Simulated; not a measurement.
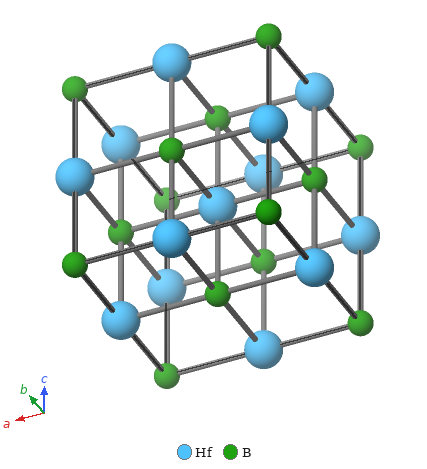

Ball-and-stick representation of a periodic structure, projected from a general direction. The wireframe shows the conventional unit cell.

Connected in the drawing: B–Hf up to 3.05 Å (cut-off distances).

Count the atoms and give the formula.

HfB. The cell holds 4 Hf, 4 B, counting shared atoms by their share.

Space group?

Fm-3m (No. 225), with Hf on 4b and B on 4a.

Name the structure type.

Rock salt (NaCl type).

What lies around Hf?

Each Hf has six B in an octahedral arrangement. Some metal-metal contacts may not be counted.

The structure comes from a structure based on an entry of the Crystallography Open Database. The picture shows the end point of a geometry optimisation with DFT PBE, scalar-relativistic, plane waves, PAW.

The PBE cell relaxation behind this (2 atoms in its input) took 28 s of wall time on one thread of Arm Neoverse V2, with a peak memory of 0.42 GiB. The host was shared, so the time is rough. The program was a development build.
